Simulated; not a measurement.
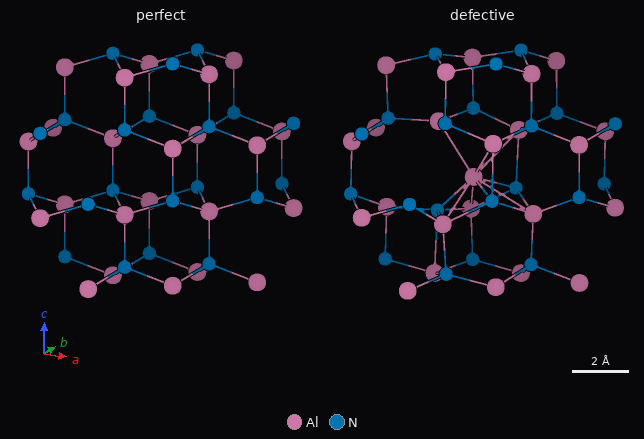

Left: perfect AlN. Right: the same region with one point defect, after relaxing the atoms in a supercell of 96 sites. Style: ball-and-stick. Shown: the atoms within 5.4 Å of one point, in a slice 5.0 Å thick across the line of sight, slightly off an axis.

The calculation used DFT, PBEsol, PAW, plane waves. (plane-wave cutoff 420 eV; k-point mesh 1 × 1 × 1; mesh shifted by (0.25, 0.25, 0.25); no spin polarisation) Fermi-Dirac smearing of 0.01 eV. A uniform background neutralises the charged cell. The axes drawn are those of the host's conventional cell.

Question: Which defect is it?

Answer: An extra aluminium atom is put between the host's atoms (an interstitial).

The charge state of the cell is +1.

Question: How does the lattice respond?

Answer: The Al atom starts at a place that has, in the undisturbed host, about 6 N at 2.03 to 2.37 Å, 6 Al at 2.03 to 2.37 Å around it and ends with 3 N at 1.85 to 1.97 Å. Of the host's atoms, a nitrogen atom moves furthest from its site, by 0.71 Å. The Al atom itself moves about 0.54 Å from where it was put, the exact value depending on how a shift of the host is counted.

Limits of the set-up: the cell is charged, on a uniform background, and energies carry no finite-size correction.

The PBEsol relaxation behind this (97 atoms in its input) took 3.2 min of wall time on 7 threads of Arm Neoverse V2. The machine was shared, so the time is rough. The program was a development build.
